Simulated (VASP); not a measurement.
Consider MgB₉N₉ (slab).

```xyz
19
Lattice="7.5300 0.0000 0.0000 -3.7650 6.5212 0.0000 0.0000 0.0000 13.0000" Properties=species:S:1:pos:R:3 pbc="T T T"
B    -0.0004    0.0083    0.8949
B    -1.2557    2.1824    0.8966
B    -2.5105    4.3557    0.8986
B     2.5093    0.0082    0.8983
B     1.2543    2.1820    0.8978
B    -0.0008    4.3557    0.8988
B     5.0190    0.0082    0.8952
B     3.7643    2.1820    0.8978
B     2.5093    4.3556    0.8978
N     1.2543    0.7328    0.8974
N    -0.0007    2.9066    0.8975
N    -1.2557    5.0803    0.8979
N     3.7643    0.7328    0.8975
N     2.5093    2.9066    0.8983
N     1.2543    5.0803    0.8971
N     6.2743    0.7329    0.8931
N     5.0193    2.9066    0.8974
N     3.7644    5.0803    0.8967
Mg    2.5986    6.4294    4.9111
```

Method: Kohn-Sham DFT of a periodic cell, PBE, VASP PAW PBE potentials, recommended in VASP.

Predict the valence pseudo-density and electron localisation function between the atoms.

B–N (1.45 Å): ρ at the midpoint is about 1.8 e/Å³; the ELF peaks at about 0.95 between the atoms: a shared but strongly polarised pair.

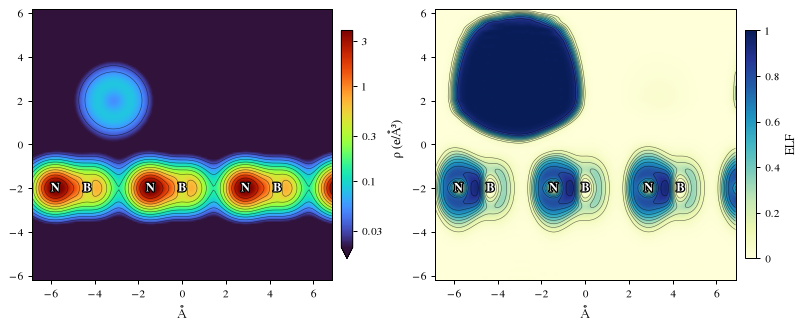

Computed valence pseudo-density and electron localisation function on the (110) plane of the calculation cell, a cut from vacuum to vacuum, in this order. Atoms just off the plane (Mg, 0.6 Å away) can leave unmarked features too.

In a PAW calculation such maps are meaningful between the atoms, not at the nuclei.

Run time: the PBE single point behind this (19 atoms in its input) took 3 min of wall time on one MPI rank of Intel Xeon 6975P-C (Granite Rapids). The command was `mpirun -np 1 vasp_std > vasp.out`. The host was shared with other jobs.
